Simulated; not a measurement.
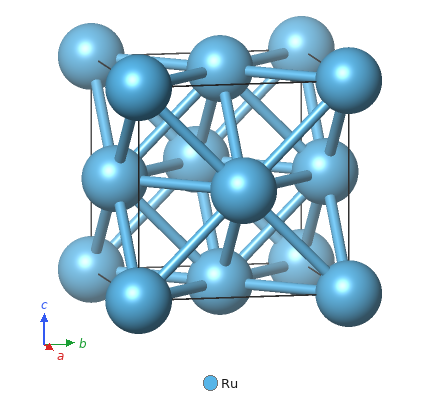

Ru (Fm-3m, No. 225): the end point of a relaxation with DFT, BLYP, plane waves (420 eV) with PAW, scalar-relativistic; the starting structure was generated, so it need not be a known form of this composition.

```xyz
4
Lattice="3.8719 0.0000 0.0000 0.0000 3.8719 0.0000 0.0000 0.0000 3.8719" Properties=species:S:1:pos:R:3 pbc="T T T"
Ru    0.0000    0.0000    0.0000
Ru    0.0000    1.9359    1.9359
Ru    1.9359    0.0000    1.9359
Ru    1.9359    1.9359    0.0000
```

What will a projected-potential map along [111] show? Computed as the sum of neutral-atom potentials (tabulated electron scattering factors, B = 0.5 Å²) projected along the beam and smoothed by 0.25 Å; brighter is more positive. The display is stretched by a gamma of 0.6; percentages refer to the linear signal.

Answer. The columns repeat on a hexagonal net with a repeat of 1.58 Å (plane group p6mm). All columns are alike (Ru). The shortest distance between visible columns is 1.58 Å in projection. Along the beam the structure repeats every 6.71 Å (by the cell; the image doesn't show it).

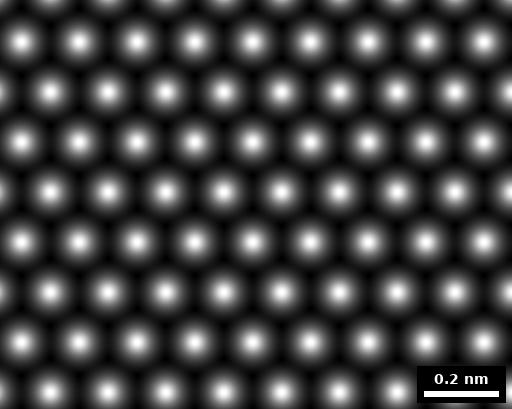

The simulated image.

The BLYP relaxation behind this took 4 s of wall time on 2 threads (processor not recorded). The program was a development build.
